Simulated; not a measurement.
# Metal on semiconductor: Si/SnSe2/Ca, part 5 of 6

Wanted: barrier heights, local density of states and T(E) for Si/SnSe2/Ca. The semiconductor is Si diamond(111), undoped, with its far face capped by hydrogen, and the metal is Ca fcc(111), with SnSe2 1T layers between them (two layers in the relaxed core). After relaxation the nearest pair at the metal is Ca–Se at 2.76 Å, along the normal. The common net has a side of 3.84 Å, which strains the semiconductor by -0.7 %, the layer between by +0.0 % and the metal by -1.6 %, against typed lattice constants near PBE's. The first steps treat the bulk crystals alone.

PBE+D3(BJ) DFT, plane waves, PAW files (the session's first sound run).

So far. Step 4 (Relaxing the interfaces): The largest force component on a free atom ends at 0.029 eV/Å. At one or more of this run's solves the program warned of density in the dipole ramp over its bound, where dipole, forces and levels can be off. Step 5 (T(E) from the semiconductor into the metal, atomic …): The semiconductor's channels close between -0.35 and +0.25 eV. In the worse lead the potential repeats within 7.6 meV, which the program lets pass.

### Step 6. T(E) from the semiconductor into the metal, atomic planes in the barrier 6, gap between the electrodes 14.41 Å

Level of this step: PBE DFT, plane waves, PAW files; ballistic transmission by layer matching between semi-infinite leads.

System of this step: Si/SnSe2/Ca. The cell holds 28 atoms: 12 Si, 4 Se, 2 Sn, 9 Ca and 1 H. Its edges and angles: a = 3.840 Å, b = 3.840 Å, c = 71.280 Å, α = 90.0°, β = 90.0°, γ = 120.0°. Regions: left electrode, 12 atoms (12 Si); barrier, 6 atoms (4 Se and 2 Sn); right electrode, 9 atoms (9 Ca). Vacuum lies along c.

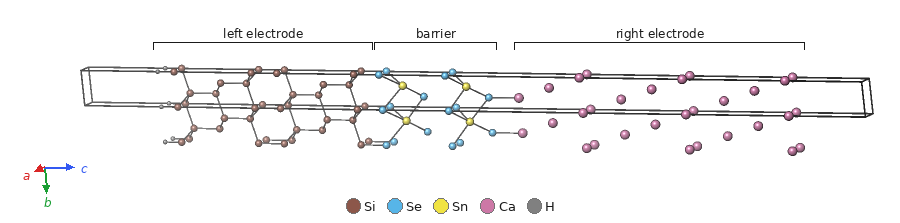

The cell of this step (silicon brown, selenium blue, tin yellow, calcium pink, hydrogen grey). Bonds to atoms that aren't drawn are left out. 1×2×1 cells are drawn. Some periodic images of atoms are drawn too.

A thicker layer between them.

Contents of input.yaml:

```yaml
crystal:
  lattice:
    - [3.84, 0.0, 0.0]
    - [-1.92, 3.3255375505, 0.0]
    - [0.0, 0.0, 71.2798513205]
  atoms:
    - { symbol: Si, position: [0.0, 0.0, 0.1192482846] }
    - { symbol: Si, position: [0.33333333, 0.66666667, 0.1301781254] }
    - { symbol: Si, position: [0.33333333, 0.66666667, 0.1631181489] }
    - { symbol: Si, position: [0.66666667, 0.33333333, 0.1740479897] }
    - { symbol: Si, position: [0.66666667, 0.33333333, 0.2069880132] }
    - { symbol: Si, position: [0.0, 0.0, 0.217917854] }
    - { symbol: Si, position: [0.0, 0.0, 0.2508578775] }
    - { symbol: Si, position: [0.33333333, 0.66666667, 0.2617877183] }
    - { symbol: Si, position: [0.33333333, 0.66666667, 0.2947277418] }
    - { symbol: Si, position: [0.66666667, 0.33333333, 0.3056575825] }
    - { symbol: Si, position: [0.66666667, 0.33333333, 0.3386237279] }
    - { symbol: Si, position: [0.0, 0.0, 0.349155728] }
    - { symbol: Se, position: [0.0, 0.0, 0.3816071209] }
    - { symbol: Sn, position: [0.66666667, 0.33333333, 0.4072538186] }
    - { symbol: Se, position: [0.33333333, 0.66666667, 0.42951584] }
    - { symbol: Se, position: [0.0, 0.0, 0.4663344022] }
    - { symbol: Sn, position: [0.66666667, 0.33333333, 0.488553227] }
    - { symbol: Se, position: [0.33333333, 0.66666667, 0.5126357868] }
    - { symbol: Ca, position: [0.33333333, 0.66666667, 0.5513006128] }
    - { symbol: Ca, position: [0.66666667, 0.33333333, 0.5947550728] }
    - { symbol: Ca, position: [0.0, 0.0, 0.6383672582] }
    - { symbol: Ca, position: [0.33333333, 0.66666667, 0.6822719702] }
    - { symbol: Ca, position: [0.66666667, 0.33333333, 0.7261766822] }
    - { symbol: Ca, position: [0.0, 0.0, 0.7700813942] }
    - { symbol: Ca, position: [0.33333333, 0.66666667, 0.8139861062] }
    - { symbol: Ca, position: [0.66666667, 0.33333333, 0.8578908183] }
    - { symbol: Ca, position: [0.0, 0.0, 0.9017955303] }
    - { symbol: H, position: [0.0, 0.0, 0.0982044697] }
kpoints:
  mp_grid: { grid: [8, 8, 1] }
scf:
  occupations: { method: fermi_dirac, width: 0.1 }
  max_iter: 150
hamiltonian:
  xc: pbe
efield:
  axis: 3
  dipole_correction: true
output:
  transmission:
    kmesh: [12, 12]
    e_range: [-2.5, 2.5]
    de: 0.05
    leads: [[4, 6], [23, 24]]
  dos: { projected: true, e_range: [-6, 5], de: 0.05 }
  write_potential: true
  write_density: true
  volumetric_format: npy
```

Run with:

```console
$ dft run input.yaml --threads 4 --pin off --max-ram 16384MiB --backend cpu --events-out ev --progress --plain --runs-dir out
```

Numbers of over 12 decimals in the logs are rounded to 6 here.

The program printed:

```text
[...]
Crystal: 28 atoms, lattice volume = 910.248 Å³
Basis set: ecut = 420 eV, 17735 PW (Γ)
Bands: 144, of which v1, the nominal top of the filled ones, is band 116 counted from 1 (115 counted from 0)
Symmetry: 6 space group operations
[...]
k-points: 10 of 64 (time reversal used)
[...]
SCF iter   1: F=—  HF=-57924.184380 eV  |F-HF|=—  |Δ(HF+E_count)|=         —  Δρ=5.04e-3  dr2=8.24e1  ethr=1.77e-3  p=0.067 e·Å  D=1.32e-2 V/Å  ΔV_dip=-0.94 eV  dr2_dipole=3.99e1  V_vac-E_F(+/−)=2.60/3.69 eV  ⟨swp⟩=18.0  Hψ=9905  notcnv=0
[...]
SCF iter  14: F=-57923.841008 eV  HF=-57923.841009 eV  |F-HF|=3.34e-8  |Δ(HF+E_count)|=   1.43e-9  Δρ=7.01e-7  dr2=4.34e-8  ethr=4.33e-11  p=0.098 e·Å  D=1.96e-2 V/Å  ΔV_dip=-1.39 eV  dr2_dipole=2.41e-9  V_vac-E_F(+/−)=2.81/4.33 eV  ⟨swp⟩=2.0  Hψ=1629  notcnv=0
[...]
SCF 1 converged in 14 iterations: F = -57923.841008 eV  dr2 = 4.34e-8
[...]
transmission: 123 of 1197 steps passed
transmission: 241 of 1197 steps passed
[...]
transmission: 1197 of 1197 steps passed
[...]
SCF converged after 14 iterations
Free energy (F): -57923.841008 eV
[...]
Internal energy: -57923.377282 eV  (E = F + TS)
E sigma→0 (E₀):  -57923.609145 eV
Entropy (-TS):   -0.463726 eV (-16.562 meV/atom)
Fermi energy:    4.774586 eV
Dipole field:    D = 0.019521 V/Å  (p = 0.098198 e·Å, saw-weighted, corrected)
Work function:   Φ+ = 2.8141 eV (in doubt: plateau slope 6.6e-1 eV/Å)   Φ− = 4.3269 eV (in doubt: plateau slope 1.2e-2 eV/Å)
[...]
--- Band table (eV; the first three rows and the last of 10) ---
  k-point 0: bands = [... 112 lower, 4.2433, 4.3849, 4.3849, 4.5900, 4.7488, 5.0597, 5.4027, 5.7030, ... 24 higher]
  k-point 1: bands = [... 112 lower, 3.9379, 4.0520, 4.2081, 4.7858, 5.1187, 5.2000, 5.4633, 5.7727, ... 24 higher]
  k-point 2: bands = [... 112 lower, 3.9033, 4.0550, 4.4860, 4.7174, 4.9341, 5.2632, 5.4230, 5.5889, ... 24 higher]
  k-point 9: bands = [... 112 lower, 4.5930, 4.6741, 4.7198, 4.7682, 4.8744, 4.9997, 5.0485, 5.1678, ... 24 higher]
--- Transmission ---
  basis      : 109 plane waves across, 63 finite elements along
  points     : 19, standing for a mesh of 12 x 12
[...]
channels       : 0.000000e0 a spin
[...]
slowest decay  : 0.0858 /Å at (0.0000, 0.0000)
[...]
channels       : 1.111111e0 a spin
[...]
junction   : crystal 0 to crystal 1, 16.32 to 53.33 Å
    transmission   : 0.000000e0 a spin
[...]
```

It took 2.8 min on 4 threads of Arm Neoverse V2, shared host; peak memory 3.4 GiB.

Numbers from this step:

| Quantity | Value |
| --- | --- |
| free energy | -57923.8410 eV |
| Fermi energy | 4.775 eV |
| potential step in the lower lead | 14.2 meV |
| potential step in the upper lead | 7.4 meV |

One spin. Transmission, zone mean against energy, zero at the Fermi level:

| energy (eV) | transmission, zone mean |
| --- | --- |
| -2.5000 | 0.123 |
| -2.4500 | 0.148 |
| -2.2500 | 0.114 |
| -2.1000 | 0.248 |
| -2.0000 | 0.174 |
| -1.7500 | 0.226 |
| -1.6000 | 0.277 |
| -1.5000 | 0.203 |
| -1.2500 | 0.0768 |
| -1.0000 | 0.0491 |
| -0.7500 | 0.00913 |
| -0.5000 | 0 |
| -0.2500 | 0 |
| 0.0000 | 0 |
| 0.2500 | 0.00145 |
| 0.5000 | 0.00972 |
| 0.7500 | 0.00672 |
| 1.0000 | 0.0122 |
| 1.2500 | 0.0335 |
| 1.5000 | 0.153 |
| 1.7500 | 0.277 |
| 1.8000 | 0.325 |
| 2.0000 | 0.116 |
| 2.2500 | 0.0483 |
| 2.5000 | 0.0103 |

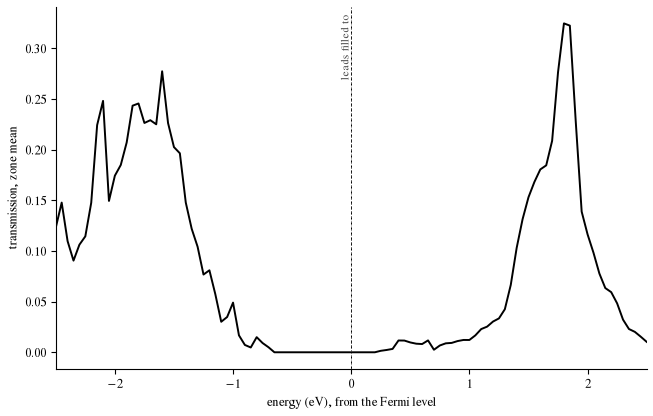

Transmission, zone mean, plotted against energy.

One spin. Table of open channels, zone mean by energy, zero at the Fermi level:

| energy (eV) | lower lead | upper lead |
| --- | --- | --- |
| -2.5000 | 1.76 | 0.382 |
| -2.2500 | 1.55 | 0.424 |
| -2.0000 | 1.47 | 0.590 |
| -1.7500 | 1.34 | 0.590 |
| -1.5000 | 1.02 | 0.674 |
| -1.2500 | 0.604 | 0.840 |
| -1.0000 | 0.396 | 0.861 |
| -0.7500 | 0.312 | 0.896 |
| -0.5000 | 0.146 | 0.833 |
| -0.2500 | 0 | 0.667 |
| 0.0000 | 0 | 1.11 |
| 0.2500 | 0.0417 | 0.778 |
| 0.5000 | 0.208 | 1.07 |
| 0.7500 | 0.458 | 0.882 |
| 1.0000 | 0.75 | 1.38 |
| 1.2500 | 0.986 | 1.11 |
| 1.5000 | 1.40 | 1.15 |
| 1.7500 | 1.90 | 0.861 |
| 2.0000 | 2.11 | 0.778 |
| 2.2500 | 2.38 | 0.611 |
| 2.5000 | 1.87 | 0.799 |

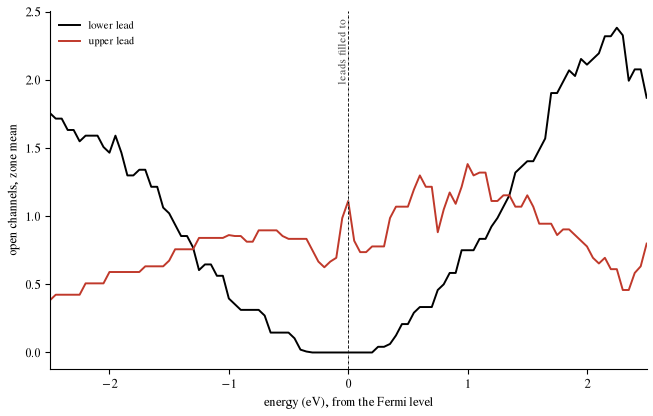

Open channels, zone mean against energy.

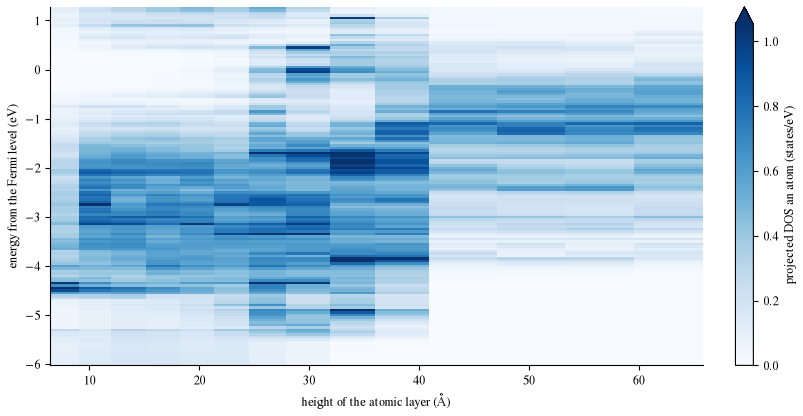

Projected DOS an atom over height of the atomic layer and energy from the Fermi level. Layers: H Si Si Si Si Si Si Si Si Si Si Si Si Se Sn Se Se Sn Se Ca Ca Ca Ca Ca Ca Ca Ca Ca; projections on atoms miss part of the total, and the computed bands can run out at the top of the range; a column is the mean of 2 neighbouring layers, the last of those left over.

The semiconductor's channels close between -0.35 and +0.25 eV. In the worse lead the potential repeats within 14 meV, which the program lets pass. At one or more of this run's solves the program warned of density in the dipole ramp over its bound, where dipole, forces and levels can be off.

### Step 7. The contact's transmission, atomic planes in the barrier 9, gap between the electrodes 20.2 Å

System of this step: Si/SnSe2/Ca. The cell holds 31 atoms: 12 Si, 6 Se, 3 Sn, 9 Ca and 1 H. Cell: a = 3.840 Å, b = 3.840 Å, c = 77.075 Å, α = 90.0°, β = 90.0°, γ = 120.0°. Regions: left electrode, 12 atoms (12 Si); barrier, 9 atoms (6 Se and 3 Sn); right electrode, 9 atoms (9 Ca). Vacuum lies along c.

A thicker layer between them.

Contents of input.yaml:

```yaml
crystal:
  lattice:
    - [3.84, 0.0, 0.0]
    - [-1.92, 3.3255375505, 0.0]
    - [0.0, 0.0, 77.0748610621]
  atoms:
    - { symbol: Si, position: [0.0, 0.0, 0.1102823915] }
    - { symbol: Si, position: [0.33333333, 0.66666667, 0.1203904528] }
    - { symbol: Si, position: [0.33333333, 0.66666667, 0.1508538224] }
    - { symbol: Si, position: [0.66666667, 0.33333333, 0.1609618838] }
    - { symbol: Si, position: [0.66666667, 0.33333333, 0.1914252534] }
    - { symbol: Si, position: [0.0, 0.0, 0.2015333147] }
    - { symbol: Si, position: [0.0, 0.0, 0.2319966843] }
    - { symbol: Si, position: [0.33333333, 0.66666667, 0.2421047457] }
    - { symbol: Si, position: [0.33333333, 0.66666667, 0.2725681153] }
    - { symbol: Si, position: [0.66666667, 0.33333333, 0.2826761766] }
    - { symbol: Si, position: [0.66666667, 0.33333333, 0.313163704] }
    - { symbol: Si, position: [0.0, 0.0, 0.322903837] }
    - { symbol: Se, position: [0.0, 0.0, 0.3529153146] }
    - { symbol: Sn, position: [0.66666667, 0.33333333, 0.37663372] }
    - { symbol: Se, position: [0.33333333, 0.66666667, 0.397221932] }
    - { symbol: Se, position: [0.0, 0.0, 0.4312722254] }
    - { symbol: Sn, position: [0.66666667, 0.33333333, 0.4518204886] }
    - { symbol: Se, position: [0.33333333, 0.66666667, 0.4724087006] }
    - { symbol: Se, position: [0.0, 0.0, 0.506458994] }
    - { symbol: Sn, position: [0.66666667, 0.33333333, 0.5270072572] }
    - { symbol: Se, position: [0.33333333, 0.66666667, 0.5492791271] }
    - { symbol: Ca, position: [0.33333333, 0.66666667, 0.5850368697] }
    - { symbol: Ca, position: [0.66666667, 0.33333333, 0.6252241294] }
    - { symbol: Ca, position: [0.0, 0.0, 0.6655572554] }
    - { symbol: Ca, position: [0.33333333, 0.66666667, 0.706160914] }
    - { symbol: Ca, position: [0.66666667, 0.33333333, 0.7467645726] }
    - { symbol: Ca, position: [0.0, 0.0, 0.7873682312] }
    - { symbol: Ca, position: [0.33333333, 0.66666667, 0.8279718898] }
    - { symbol: Ca, position: [0.66666667, 0.33333333, 0.8685755484] }
    - { symbol: Ca, position: [0.0, 0.0, 0.909179207] }
    - { symbol: H, position: [0.0, 0.0, 0.090820793] }
kpoints:
  mp_grid: { grid: [8, 8, 1] }
scf:
  occupations: { method: fermi_dirac, width: 0.1 }
  max_iter: 150
hamiltonian:
  xc: pbe
efield:
  axis: 3
  dipole_correction: true
output:
  transmission:
    kmesh: [12, 12]
    e_range: [-2.5, 2.5]
    de: 0.05
    leads: [[4, 6], [26, 27]]
  dos: { projected: true, e_range: [-6, 5], de: 0.05 }
  write_potential: true
  write_density: true
  volumetric_format: npy
```

The program printed:

```text
[...]
Crystal: 31 atoms, lattice volume = 984.251 Å³
Basis set: ecut = 420 eV, 19181 PW (Γ)
Bands: 170, of which v1, the nominal top of the filled ones, is band 139 counted from 1 (138 counted from 0)
Symmetry: 6 space group operations
[...]
k-points: 10 of 64 (time reversal used)
[...]
points     : 19, standing for a mesh of 12 x 12
[...]
channels       : 0.000000e0 a spin
[...]
slowest decay  : 0.0868 /Å at (0.0000, 0.0000)
[...]
channels       : 1.111111e0 a spin
[...]
junction   : crystal 0 to crystal 1, 16.32 to 59.12 Å
    transmission   : 0.000000e0 a spin
[...]
[key lines of the parts left out:]
SCF converged after 15 iterations
Free energy (F): -74887.117838 eV
Fermi energy:    5.129555 eV
Dipole field:    D = 0.018693 V/Å  (p = 0.101675 e·Å, saw-weighted, corrected)
Work function:   Φ+ = 2.6420 eV (in doubt: plateau slope 1.3e0 eV/Å)   Φ− = 4.3271 eV (in doubt: plateau slope 3.0e-2 eV/Å)
```

The job ended after 3.7 min (4 threads; peak memory 4.1 GiB; 14 min of CPU time).

The semiconductor's channels close between -0.35 and +0.25 eV. In the worse lead the potential repeats within 16 meV, which the program lets pass. At one or more of this run's solves the program warned of density in the dipole ramp over its bound, where dipole, forces and levels can be off.

### Step 8. Side by side

Times are for 4 threads of Arm Neoverse V2, shared host. The runs compared:

| no. | gap between the electrodes (Å) | potential step in the lower lead (meV) | time | memory (GiB) |
| --- | --- | --- | --- | --- |
| 1 | 8.61 | 5.9 | 2.3 min | 2.7 |
| 2 | 14.41 | 14.2 | 2.8 min | 3.4 |
| 3 | 20.2 | 16.1 | 3.7 min | 4.1 |

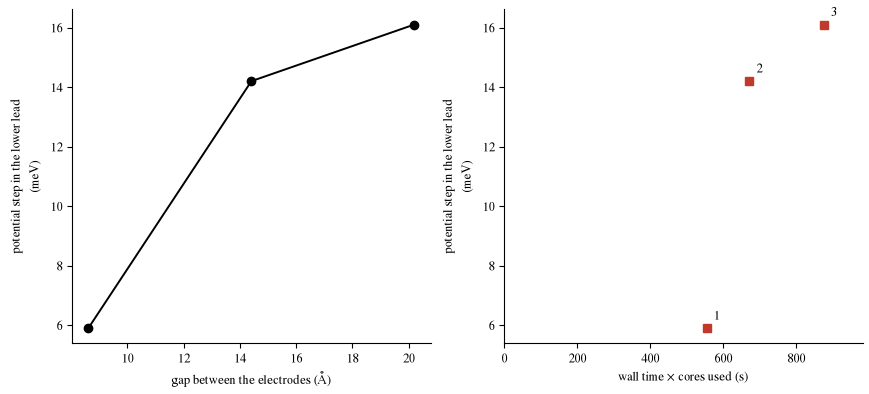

The series as plots; the last panel sets the first result against cost, with the runs numbered as in the table.

The runs together. Transmission, zone mean against energy, zero at the Fermi level:

| energy (eV) | 8.61 | 14.41 | 20.2 |
| --- | --- | --- | --- |
| -2.400 | 0.0902 | 0.110 | 0.106 |
| -2.200 | 0.0943 | 0.148 | 0.112 |
| -2.050 | 0.132 | 0.149 | 0.300 |
| -2.000 | 0.141 | 0.174 | 0.230 |
| -1.800 | 0.148 | 0.246 | 0.126 |
| -1.700 | 0.140 | 0.229 | 0.208 |
| -1.600 | 0.135 | 0.277 | 0.179 |
| -1.400 | 0.0867 | 0.148 | 0.0672 |
| -1.200 | 0.0918 | 0.0810 | 0.129 |
| -1.000 | 0.107 | 0.0491 | 0.0371 |
| -0.800 | 0.0165 | 0.0149 | 0.0198 |
| -0.600 | 0 | 0 | 0 |
| -0.400 | 0 | 0 | 0 |
| -0.200 | 0 | 0 | 0 |
| 0.000 | 0 | 0 | 0 |
| 0.200 | 0 | 0 | 0 |
| 0.400 | 0.00441 | 0.0116 | 0.0334 |
| 0.600 | 0.00898 | 0.00813 | 0.0273 |
| 0.800 | 0.0103 | 0.00884 | 0.00902 |
| 1.000 | 0.0701 | 0.0122 | 0.0466 |
| 1.200 | 0.328 | 0.0303 | 0.0575 |
| 1.250 | 0.357 | 0.0335 | 0.0545 |
| 1.400 | 0.307 | 0.103 | 0.104 |
| 1.600 | 0.393 | 0.181 | 0.0308 |
| 1.800 | 0.494 | 0.325 | 0.0559 |
| 2.000 | 0.387 | 0.116 | 0.0173 |
| 2.200 | 0.305 | 0.0594 | 0.00995 |
| 2.400 | 0.148 | 0.0202 | 0.00169 |

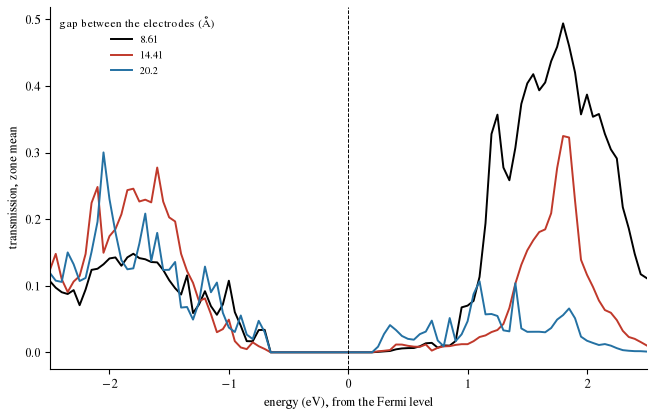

Transmission, zone mean against energy.

[end of part 5 of 6]

[Logs are printed without paths, hosts, clocks, repeated set-up lines and the standing remarks that a program may print on its own settings, such as how far it seeks lower states.]

[Hosts, paths, dates, database ids (printed as entryN), source tags and the programs' standing remarks are cut or masked in the printed files.]
